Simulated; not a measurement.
**Single-point calculation, with input and output: ZrN (part 2 of 2)**

The same run, continued: ZrN (slab, 8 atoms in the cell); DFT, PBE, all-electron LAPW, scalar-relativistic, no spin polarisation; 10×10×1 k-mesh, Fermi–Dirac smearing of 0.05 eV.

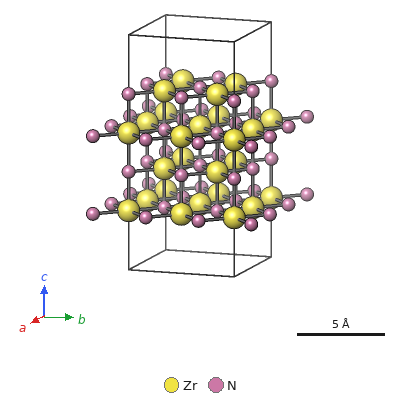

Fig. 1: The structure (ball-and-stick view of the 2 × 2 repeat of the cell, with the vacuum cut short, seen slightly off an axis; bonded neighbours outside the cell are drawn too).

### Output, continued
```
  k-point 2: bands = ["-393.4601", "-393.4601", "-393.0809", "-393.0809", "-371.2756", "-371.2756", "-370.8384", "-370.8384", "-306.3733", "-306.3733", "-306.3244", "-306.3244", "-306.3244", "-306.3244", "-305.9646", "-305.9646", "-305.9646", "-305.9646", "-305.9564", "-305.9564", "-163.5249", "-163.5249", "-163.5098", "-163.5098", "-163.5098", "-163.5098", "-163.4763", "-163.4763", "-163.4753", "-163.4753", "-163.1269", "-163.1269", "-163.1241", "-163.1241", "-163.1189", "-163.1189", "-163.1180", "-163.1180", "-163.1180", "-163.1180", "-43.4578", "-43.4565", "-43.2130", "-43.1402", "-21.8451", "-21.8270", "-21.6624", "-21.5185", "-21.3576", "-21.3498", "-21.2623", "-21.2404", "-21.1222", "-21.1054", "-21.0233", "-20.9844", "-9.2540", "-8.9610", "-8.3805", "-8.2958", "0.4665", "0.5903", "1.3669", "1.5066", "1.9139", "1.9712", "1.9999", "2.0796", "2.1560", "2.5759", "2.6357", "2.6956", "5.0939", "5.6111", "6.2796", "6.4120", "6.4540", "6.8276", "6.8799", "7.3602", "7.9207", "8.0104", "8.9151", "9.2682", "9.2935", "9.4948", "9.9669", "10.0248", "10.0687"]
  k-point 20: bands = ["-393.4601", "-393.4601", "-393.0809", "-393.0809", "-371.2756", "-371.2756", "-370.8384", "-370.8384", "-306.3733", "-306.3733", "-306.3244", "-306.3244", "-306.3244", "-306.3244", "-305.9646", "-305.9646", "-305.9646", "-305.9646", "-305.9564", "-305.9564", "-163.5249", "-163.5249", "-163.5098", "-163.5098", "-163.5098", "-163.5098", "-163.4763", "-163.4763", "-163.4753", "-163.4753", "-163.1269", "-163.1269", "-163.1241", "-163.1241", "-163.1189", "-163.1189", "-163.1180", "-163.1180", "-163.1180", "-163.1180", "-43.3810", "-43.3810", "-43.1060", "-43.1060", "-21.8245", "-21.8245", "-21.7385", "-21.7385", "-21.6170", "-21.6170", "-21.5539", "-21.5539", "-21.3608", "-21.3608", "-21.2799", "-21.2799", "-9.2638", "-9.2638", "-8.4920", "-8.4920", "1.5406", "1.5406", "1.5893", "1.5893", "1.7170", "1.7170", "2.2143", "2.2143", "3.1097", "3.1097", "3.2834", "3.2834", "4.1364", "4.1364", "5.7263", "5.7263", "7.7382", "7.7382", "8.9108", "8.9108", "9.7683", "9.7683", "10.6546", "10.6546", "10.7766", "10.7766", "10.7874", "10.7874", "10.9285"]
--- Löwdin populations: 8 sites ---
  site symbol       q [e]
     0     Zr     39.1348
     1      N      7.8035
     2     Zr     39.2080
     3      N      7.7243
     4     Zr     39.2080
     5      N      7.7243
     6     Zr     39.1348
     7      N      7.8035
  spilling = 0.001377 (of n_electrons = 188.000000)
```

### File dos.tsv
```
# E-E_F[eV]	g_bin_mean(E)[states/eV]	N(E)
# format = dft-dos/2
# fermi_ev = 6.339048
# fermi_mp_grid = 10 10 1
# fermi_mp_shift = 0 0 0
# tetrahedron_fermi_ev = 6.361205
# g_bin_mean(E): the states in a bin one row spacing wide, centred on E, divided by that spacing. States that the method places at a single energy (under output.dos.method: tetrahedron, those of a tetrahedron whose four corners have one energy) are counted whole in the row whose bin holds that energy (on the edge of two bins, in the lower row). The sum of g_bin_mean over a run of rows, times the row spacing, is the number of states from half a spacing under the first of them to half a spacing over the last (a plain sum, not the trapezoid rule).
-14.000000	2.678956e0	1.195970e2
-13.800000	6.544257e-1	1.199993e2
-13.600000	0.000000e0	1.200000e2
-13.400000	0.000000e0	1.200000e2
-13.200000	0.000000e0	1.200000e2
-13.000000	0.000000e0	1.200000e2
-12.800000	0.000000e0	1.200000e2
-12.600000	0.000000e0	1.200000e2
-12.400000	0.000000e0	1.200000e2
-12.200000	0.000000e0	1.200000e2
-12.000000	0.000000e0	1.200000e2
-11.800000	0.000000e0	1.200000e2
-11.600000	0.000000e0	1.200000e2
-11.400000	0.000000e0	1.200000e2
-11.200000	0.000000e0	1.200000e2
-11.000000	0.000000e0	1.200000e2
-10.800000	0.000000e0	1.200000e2
-10.600000	0.000000e0	1.200000e2
-10.400000	0.000000e0	1.200000e2
-10.200000	0.000000e0	1.200000e2
-10.000000	0.000000e0	1.200000e2
-9.800000	0.000000e0	1.200000e2
-9.600000	0.000000e0	1.200000e2
-9.400000	0.000000e0	1.200000e2
-9.200000	0.000000e0	1.200000e2
-9.000000	0.000000e0	1.200000e2
-8.800000	0.000000e0	1.200000e2
-8.600000	0.000000e0	1.200000e2
-8.400000	0.000000e0	1.200000e2
-8.200000	0.000000e0	1.200000e2
-8.000000	0.000000e0	1.200000e2
-7.800000	0.000000e0	1.200000e2
-7.600000	0.000000e0	1.200000e2
-7.400000	0.000000e0	1.200000e2
-7.200000	7.157396e-1	1.200342e2
-7.000000	1.543549e0	1.203115e2
-6.800000	1.587769e0	1.205981e2
-6.600000	2.094154e0	1.209658e2
-6.400000	3.892883e0	1.215218e2
-6.200000	4.606694e0	1.224618e2
-6.000000	3.864332e0	1.232727e2
-5.800000	4.827898e0	1.241020e2
-5.600000	5.371864e0	1.251289e2
-5.400000	6.427098e0	1.263033e2
-5.200000	9.070737e0	1.278885e2
-5.000000	1.104762e1	1.298840e2
-4.800000	1.102237e1	1.322265e2
-4.600000	8.675524e0	1.342595e2
-4.400000	9.107559e0	1.358378e2
-4.200000	1.080045e1	1.379216e2
-4.000000	6.830774e0	1.396632e2
-3.800000	6.516881e0	1.409353e2
-3.600000	5.360631e0	1.421567e2
-3.400000	3.636370e0	1.431081e2
-3.200000	1.783500e0	1.436342e2
-3.000000	6.657638e-1	1.438285e2
-2.800000	4.576656e-1	1.439481e2
-2.600000	9.217460e-2	1.439967e2
-2.400000	1.520532e-1	1.440011e2
-2.200000	3.694201e-1	1.440531e2
-2.000000	1.090377e0	1.442110e2
-1.800000	1.156741e0	1.444269e2
-1.600000	1.129346e0	1.446639e2
-1.400000	1.255520e0	1.449024e2
-1.200000	1.462906e0	1.451684e2
-1.000000	1.667410e0	1.454852e2
-0.800000	1.641628e0	1.458310e2
-0.600000	1.825489e0	1.461415e2
-0.400000	2.739807e0	1.466288e2
-0.200000	3.324566e0	1.471999e2
0.000000	3.820807e0	1.479186e2
0.200000	4.892795e0	1.488029e2
0.400000	4.635269e0	1.497856e2
0.600000	4.896434e0	1.507168e2
0.800000	4.507829e0	1.516712e2
1.000000	4.635017e0	1.525654e2
1.200000	3.941028e0	1.534724e2
1.400000	4.999371e0	1.542400e2
1.600000	7.375984e0	1.555922e2
1.800000	7.545357e0	1.570784e2
2.000000	6.132455e0	1.585318e2
2.200000	5.915332e0	1.595515e2
2.400000	9.117058e0	1.610156e2
2.600000	8.892001e0	1.630008e2
2.800000	1.029715e1	1.646881e2
3.000000	9.431465e0	1.669140e2
3.200000	8.294953e0	1.685910e2
3.400000	9.517162e0	1.702801e2
3.600000	5.906299e0	1.719423e2
3.800000	5.315813e0	1.730736e2
4.000000	4.490896e0	1.740305e2
4.200000	5.198274e0	1.749499e2
4.400000	3.672375e0	1.759192e2
4.600000	3.142457e0	1.766334e2
4.800000	2.806212e0	1.771044e2
5.000000	2.042938e0	1.777102e2
5.200000	6.313321e-1	1.779250e2
5.400000	1.306779e-1	1.779975e2
5.600000	0.000000e0	1.780000e2
5.800000	0.000000e0	1.780000e2
6.000000	0.000000e0	1.780000e2
6.200000	0.000000e0	1.780000e2
6.400000	0.000000e0	1.780000e2
6.600000	0.000000e0	1.780000e2
6.800000	0.000000e0	1.780000e2
7.000000	0.000000e0	1.780000e2
7.200000	0.000000e0	1.780000e2
7.400000	0.000000e0	1.780000e2
7.600000	0.000000e0	1.780000e2
7.800000	0.000000e0	1.780000e2
8.000000	0.000000e0	1.780000e2
```

### File populations.tsv
```
# site	symbol	l	j	q
# orbitals = lowdin
# n_electrons = 188.000000
# spilling = 0.001377
# projection_atom_Zr: 1s2 2s2 2p6 3s2 3p6 3d10 4s2 4p6 4d2 5s2
# projection_atom_N: 1s2 2s2 2p3
0	Zr	0_1S	-	1.999997
0	Zr	0_2S	-	1.999884
0	Zr	0_3S	-	1.997889
0	Zr	0_4S	-	1.958321
0	Zr	0_5S	-	0.436347
0	Zr	1_2P	-	6.000000
0	Zr	1_3P	-	5.999895
0	Zr	1_4P	-	5.981328
0	Zr	2_3D	-	9.999968
0	Zr	2_4D	-	2.761202
1	N	0_1S	-	1.996842
1	N	0_2S	-	1.576129
1	N	1_2P	-	4.230535
2	Zr	0_1S	-	1.999997
2	Zr	0_2S	-	1.999840
2	Zr	0_3S	-	1.997090
2	Zr	0_4S	-	1.943844
2	Zr	0_5S	-	0.416798
2	Zr	1_2P	-	5.999999
2	Zr	1_3P	-	5.999880
2	Zr	1_4P	-	5.981614
2	Zr	2_3D	-	9.999960
2	Zr	2_4D	-	2.868948
3	N	0_1S	-	1.996385
3	N	0_2S	-	1.528199
3	N	1_2P	-	4.199684
4	Zr	0_1S	-	1.999997
4	Zr	0_2S	-	1.999840
4	Zr	0_3S	-	1.997090
4	Zr	0_4S	-	1.943844
4	Zr	0_5S	-	0.416798
4	Zr	1_2P	-	5.999999
4	Zr	1_3P	-	5.999880
4	Zr	1_4P	-	5.981614
4	Zr	2_3D	-	9.999960
4	Zr	2_4D	-	2.868948
5	N	0_1S	-	1.996385
5	N	0_2S	-	1.528199
5	N	1_2P	-	4.199684
6	Zr	0_1S	-	1.999997
6	Zr	0_2S	-	1.999884
6	Zr	0_3S	-	1.997889
6	Zr	0_4S	-	1.958321
6	Zr	0_5S	-	0.436347
6	Zr	1_2P	-	6.000000
6	Zr	1_3P	-	5.999895
6	Zr	1_4P	-	5.981328
6	Zr	2_3D	-	9.999968
6	Zr	2_4D	-	2.761202
7	N	0_1S	-	1.996842
7	N	0_2S	-	1.576129
7	N	1_2P	-	4.230535
```

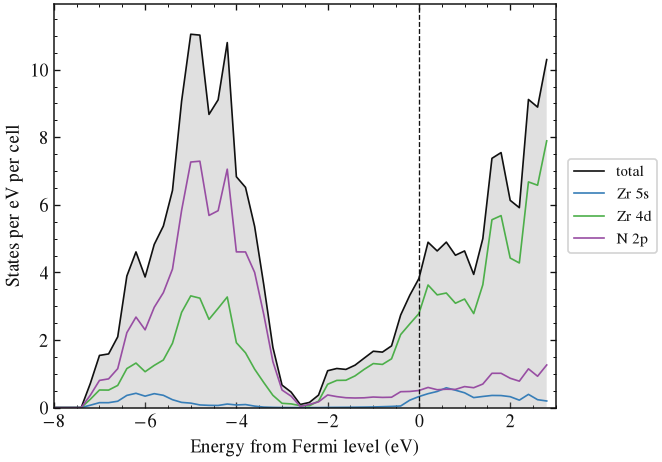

Fig. 2: Density of states (projected on atomic shells), with energies from the Fermi level. There are states at the Fermi level: a metal at this level of theory.

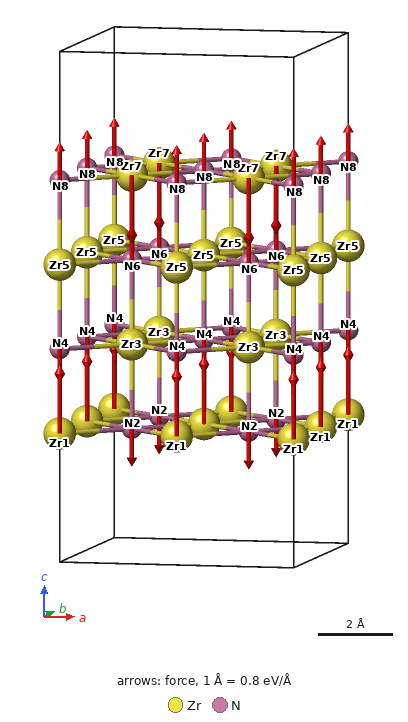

Fig. 3: Forces on the atoms as red arrows (ball-and-stick view of the 2 × 2 repeat of the cell, with the vacuum cut short, seen slightly off an axis; atoms are numbered from 1 in the order of the input). The largest act on Zr1, Zr7 (1.50 eV/Å); N2, N8 (0.83 eV/Å); N4, N6 (0.74 eV/Å). The geometry is not a stationary point of this energy.

The run was set up as follows.

### Input file
```yaml
crystal:
  lattice:
    - [3.2489502564, 0.0, 0.0]
    - [0.0, 3.2489502564, 0.0]
    - [0.0, 0.0, 22.8921]
  atoms:
    - { symbol: Zr, position: [0.0, 0.0, 0.3494663165] }
    - { symbol: "N", position: [0.5, 0.5, 0.3494663165] }
    - { symbol: Zr, position: [0.5, 0.5, 0.4498221051] }
    - { symbol: "N", position: [0.0, 0.0, 0.4498221051] }
    - { symbol: Zr, position: [0.0, 0.0, 0.5501778943] }
    - { symbol: "N", position: [0.5, 0.5, 0.5501778943] }
    - { symbol: Zr, position: [0.5, 0.5, 0.6505336835] }
    - { symbol: "N", position: [0.0, 0.0, 0.6505336835] }
kpoints:
  mp_grid: { grid: [10, 10, 1] }
scf:
  occupations: { method: fermi_dirac, width: 0.05 }
hamiltonian:
  xc: pbe
  pseudopotentials: { kind: all_electron, lapw: { basis_error: 0.001 } }
output:
  forces: true
  stress: true
  eigenvalues: true
  populations: true
  dos: { projected: true, de: 0.2, e_range: [-14, 8] }
efield:
  axis: 3
  amplitude: 0
  dipole_correction: true
```

Command:
```bash
dft run input.yaml --threads 3 --pin off --max-ram 8192MiB --backend cpu --events-out ev --progress --plain --runs-dir out
```

### Results in brief

- outcome: converged
- electrons in bands: 148
- free energy: −397680.7414 eV
- Fermi energy: 6.339 eV
- electronic character: metal
- largest force (length of the vector): 1.497 eV/Å
- hardware: 3 threads of Intel Xeon (Granite Rapids), 64 GiB of memory available, shared host
- wall time: 92 s (CPU time 4.5 min)
- peak memory: 1.2 GiB

### Notes

Notes on the run: the density in the vacuum is higher than it should be, so vacuum levels may be off.
